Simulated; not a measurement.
# Single-point calculation of MnIn7As8 (part 2 of 2)

Continued. System: MnIn7As8 (defect cell, 16 atoms in the cell). Method: DFT, PBE, PAW, plane waves, scalar-relativistic, no spin polarisation; cutoff 420 eV, 2×2×2 k-mesh, Fermi–Dirac smearing of 0.02 eV. It belongs to a series of runs on one base structure; here: no spin polarisation.

Geometry of the input (Å; fractional positions):
```
0.0000  6.0580  6.0580
6.0580  0.0000  6.0580
6.0580  6.0580  0.0000
As 0.3638  0.3729  0.3772
As 0.3784  0.3814  0.8632
As 0.3746  0.8675  0.3767
As 0.3805  0.8724  0.8782
As 0.8703  0.3828  0.3718
As 0.8748  0.3708  0.8731
As 0.8685  0.8770  0.3810
As 0.8641  0.8794  0.8780
In 0.9878  0.0081  0.9939
In 0.9993  0.9984  0.4984
In 0.9947  0.5035  0.9993
In 0.9944  0.5021  0.5036
In 0.4980  0.0035  0.9897
In 0.4950  0.9957  0.5050
Mn 0.5031  0.4991  0.0015
In 0.5024  0.4989  0.4989
```

Output, continued:
```
  k-point 1: bands = ["-71.2661", "-40.0517", "-40.0374", "-40.0220", "-27.5879", "-27.5855", "-27.5632", "-27.5585", "-27.5578", "-27.5265", "-27.5238", "-27.5228", "-27.5216", "-27.5076", "-27.5075", "-27.5056", "-27.5054", "-27.5014", "-27.5009", "-27.4827", "-27.4813", "-27.4661", "-27.4636", "-27.4629", "-27.3304", "-27.3280", "-27.3171", "-27.3140", "-27.3125", "-27.2828", "-27.2805", "-27.2702", "-27.2679", "-27.2663", "-27.2460", "-27.2450", "-27.2401", "-27.2365", "-27.2349", "-27.2336", "-27.2316", "-27.2245", "-27.2225", "-27.2200", "-7.0276", "-6.9986", "-6.9755", "-6.9664", "-6.9517", "-6.9343", "-6.9065", "-6.8813", "-6.8487", "-6.8408", "-6.8174", "-6.8099", "-6.8083", "-6.8074", "-6.7981", "-6.7894", "-6.7791", "-6.7684", "-6.7646", "-6.7604", "-6.7545", "-6.7448", "-6.7405", "-6.7398", "-6.7390", "-6.7303", "-6.7246", "-6.7165", "-6.7108", "-6.6927", "-6.6884", "-6.6817", "-6.6673", "-6.6151", "-6.6136", "-3.6760", "-3.4965", "-2.7374", "-2.6407", "-2.5620", "-2.4983", "-2.4294", "-2.3850", "2.0206", "2.1359", "2.1540", "2.1950", "2.2218", "3.3214", "3.8529", "4.4556", "4.8102", "4.8166", "4.9185", "4.9540", "5.0518", "5.5501", "5.6578", "5.7201", "5.7844", "5.9235", "5.9940", "6.0411", "6.4071", "6.4891", "7.0168", "7.0723", "7.4918", "7.5023", "7.5813", "8.3421", "8.3840", "8.8647", "9.0397", "9.8735", "9.9006", "9.9806", "10.1217", "10.2563", "11.0038", "11.6969", "11.7906", "11.8219", "11.9599", "11.9971", "12.2046", "12.3280", "12.4504", "12.5978", "12.7348", "12.9838", "13.3427"]
  k-point 2: bands = ["-71.2661", "-40.0517", "-40.0374", "-40.0220", "-27.5879", "-27.5855", "-27.5632", "-27.5585", "-27.5578", "-27.5265", "-27.5238", "-27.5228", "-27.5216", "-27.5076", "-27.5075", "-27.5056", "-27.5054", "-27.5014", "-27.5009", "-27.4827", "-27.4813", "-27.4661", "-27.4636", "-27.4629", "-27.3304", "-27.3280", "-27.3171", "-27.3140", "-27.3125", "-27.2828", "-27.2805", "-27.2702", "-27.2679", "-27.2663", "-27.2460", "-27.2450", "-27.2401", "-27.2365", "-27.2349", "-27.2336", "-27.2316", "-27.2245", "-27.2225", "-27.2200", "-7.0157", "-7.0122", "-6.9794", "-6.9681", "-6.9491", "-6.9350", "-6.8934", "-6.8874", "-6.8455", "-6.8320", "-6.8278", "-6.8174", "-6.8101", "-6.8006", "-6.7941", "-6.7890", "-6.7815", "-6.7707", "-6.7652", "-6.7573", "-6.7529", "-6.7485", "-6.7464", "-6.7419", "-6.7396", "-6.7290", "-6.7131", "-6.7122", "-6.7106", "-6.6963", "-6.6887", "-6.6844", "-6.6691", "-6.6158", "-6.6140", "-3.6355", "-3.5436", "-2.7219", "-2.6061", "-2.5646", "-2.5445", "-2.4361", "-2.3808", "2.0202", "2.0947", "2.2005", "2.2255", "2.2754", "3.3232", "3.8117", "4.4386", "4.7575", "4.8176", "4.8967", "4.9404", "4.9794", "5.5030", "5.7196", "5.7280", "5.8300", "5.9140", "5.9774", "6.0231", "6.4452", "6.5296", "6.9541", "7.1146", "7.5030", "7.5058", "7.5916", "8.3361", "8.3921", "8.8762", "9.0837", "9.7801", "9.9321", "10.0178", "10.2090", "10.2921", "10.9925", "11.6607", "11.7644", "11.8833", "11.9346", "12.0075", "12.1368", "12.3745", "12.5398", "12.6498", "12.7844", "12.8593", "13.3537"]
  k-point 7: bands = ["-71.2661", "-40.0517", "-40.0374", "-40.0220", "-27.5879", "-27.5855", "-27.5632", "-27.5585", "-27.5578", "-27.5265", "-27.5238", "-27.5228", "-27.5216", "-27.5076", "-27.5075", "-27.5056", "-27.5054", "-27.5014", "-27.5009", "-27.4827", "-27.4813", "-27.4661", "-27.4636", "-27.4629", "-27.3304", "-27.3280", "-27.3171", "-27.3140", "-27.3125", "-27.2828", "-27.2805", "-27.2702", "-27.2679", "-27.2663", "-27.2460", "-27.2450", "-27.2401", "-27.2365", "-27.2349", "-27.2336", "-27.2316", "-27.2245", "-27.2225", "-27.2200", "-7.0182", "-6.9985", "-6.9873", "-6.9649", "-6.9537", "-6.9441", "-6.8955", "-6.8783", "-6.8471", "-6.8318", "-6.8274", "-6.8183", "-6.8056", "-6.7986", "-6.7935", "-6.7859", "-6.7832", "-6.7738", "-6.7654", "-6.7583", "-6.7557", "-6.7506", "-6.7428", "-6.7386", "-6.7366", "-6.7327", "-6.7197", "-6.7136", "-6.7126", "-6.6910", "-6.6848", "-6.6825", "-6.6735", "-6.6158", "-6.6142", "-3.6526", "-3.5200", "-2.7244", "-2.6060", "-2.5798", "-2.5335", "-2.4634", "-2.3573", "2.0703", "2.1114", "2.1292", "2.2439", "2.3219", "3.2703", "3.8207", "4.4124", "4.7256", "4.8376", "4.8785", "4.9374", "4.9603", "5.5664", "5.7010", "5.7300", "5.8201", "5.8634", "5.9928", "6.0203", "6.4732", "6.5512", "6.9992", "7.0632", "7.4883", "7.5039", "7.5991", "8.3713", "8.3881", "8.8544", "9.1527", "9.7967", "9.9024", "10.0085", "10.2275", "10.3609", "10.9276", "11.6905", "11.7693", "11.8943", "11.9201", "11.9981", "12.1922", "12.2950", "12.5538", "12.6191", "12.7408", "12.9075", "13.2607"]
```

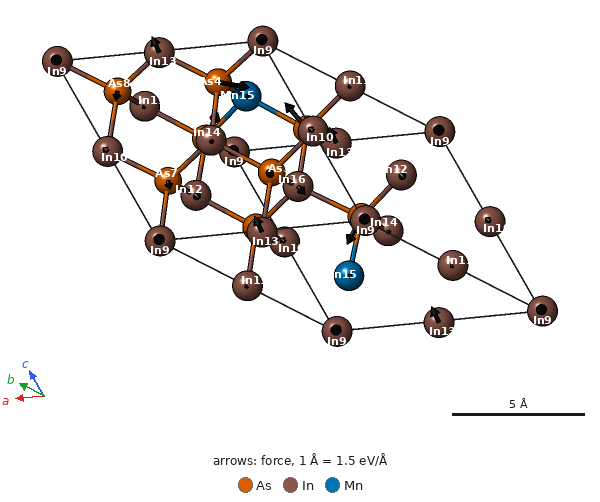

Fig. 1: Forces on the atoms as black arrows (ball-and-stick view of the cell of the calculation, seen at an oblique angle; atoms are numbered from 1 in the order of the input). The largest act on As4 (2.24 eV/Å); As6 (2.12 eV/Å); As2 (2.09 eV/Å); As1 (1.92 eV/Å), among others. The geometry is not a stationary point of this energy.

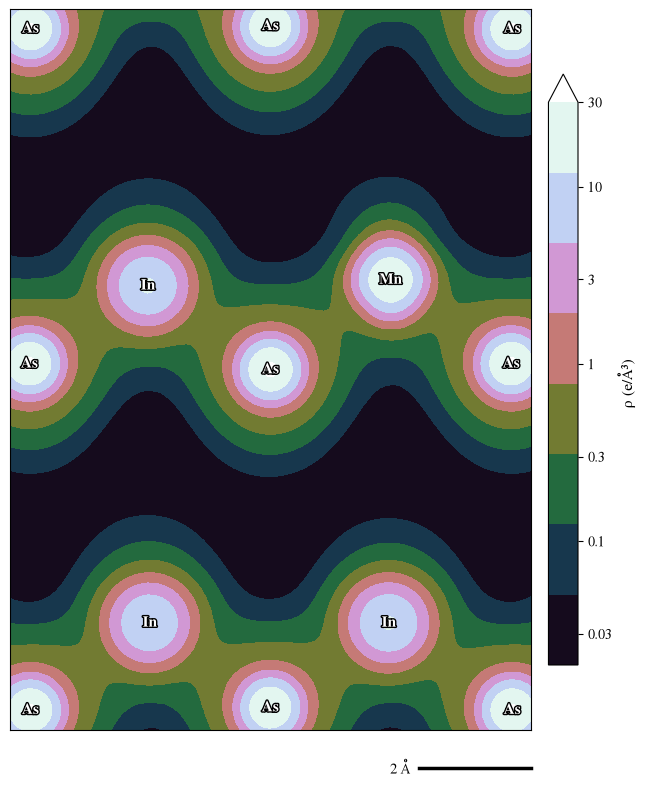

Fig. 2: Valence electron density on the (101̄) plane of the calculation cell. Atoms in the plane: As, In and Mn. In–As (2.52 Å): ρ is about 0.48 e/Å³ halfway. Mn–As (2.61 Å): ρ is about 0.38 e/Å³ halfway. In–As (2.59 Å): ρ is about 0.44 e/Å³ halfway. In–As (2.59 Å): ρ is about 0.44 e/Å³ halfway. In–As (2.63 Å): ρ at the midpoint is about 0.41 e/Å³. Away from the nuclei the density in this plane falls to 0.01 e/Å³ at its lowest. Core electrons are frozen (PAW), so the fields are smoothed inside the atomic spheres.

Results in brief:

| quantity | value |
| --- | --- |
| outcome | converged |
| electrons treated | 226 |
| free energy | −81932.1804 eV |
| Fermi energy | 7.581 eV |
| pressure | 1.81 GPa |
| largest force (length of the vector) | 2.237 eV/Å |
| wall time | 15 s (CPU time 54 s) |
| peak memory | 1.7 GiB |

Notes:

The run has no spin polarisation, so a magnetic state may lie lower.

Hardware used: 4 threads of Intel Xeon Platinum 8259CL (Skylake/Cascade Lake). The host was shared with other jobs. The program was a development build.
